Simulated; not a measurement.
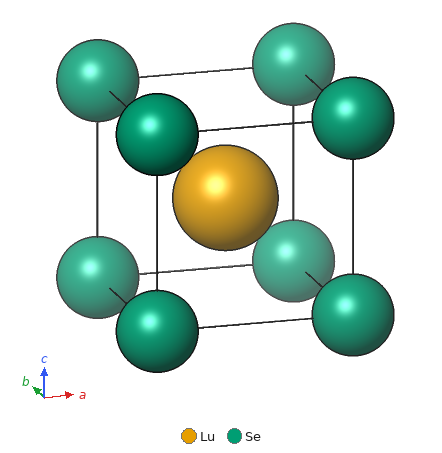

Crystal structure, spheres-only style, seen slightly off an axis. The lines enclose the conventional unit cell; boundary atoms appear with their images.

LuSe, caesium chloride (CsCl, B2) type, space group Pm-3m (No. 221), a = 3.489 Å, b = 3.489 Å, c = 3.489 Å, α = 90.00°, β = 90.00°, γ = 90.00°. The model was built from a structure type filled with these elements by a generator (whether the compound takes this form wasn't checked). Earlier steps of the study, as a rule a relaxation of our own, may have changed the cell and positions, so they can lie some per cent off the listed ones. It was run through an electronic-structure code as a DFT input.

This one geometry was computed with an electronic-structure code (DFT, plane waves, PAW) at four levels of theory: PBE with spin-orbit coupling, r2SCAN, LDA and PBEsol.

Which level gives the highest pressure at this volume, and what does that say about its equilibrium volume?

Highest: PBE with spin-orbit coupling (-0.2 GPa), which points to the largest equilibrium volume. Lowest, with the smallest volume: LDA (-6.9 GPa). Levels within 0.5 GPa of each other can't be told apart.

How does the band gap change with the level of theory?

All levels give a metal.

Collect the results in a table.

| level | cutoff (eV) | k-mesh of the run's cell | gap (eV) | pressure (GPa) |
| --- | --- | --- | --- | --- |
| PBE with spin-orbit coupling | 420 | 8×8×10 | metal | -0.2 |
| r2SCAN | 500 | 8×8×10 | metal | -1.6 |
| LDA | 420 | 8×8×10 | metal | -6.9 |
| PBEsol | 420 | 8×8×10 | metal | -4.1 |

Gaps are taken on the k-mesh, the band path or extra points of each run.

Wall-clock times with 4 atoms in the input: PBEsol single point, 16 s; LDA single point, 18 s; r2SCAN single point, 39 s; PBE single point with spin-orbit coupling, 3.3 min. They ran on 2 threads of Arm Neoverse V1. Launch command: `dft run input.yaml --threads 2 --pin off --max-ram 2662MiB --backend cpu --events-out ev --progress --plain --runs-dir out`. Each time covers all that its run computed. The hosts were shared, so the times are rough. The program was a development build.
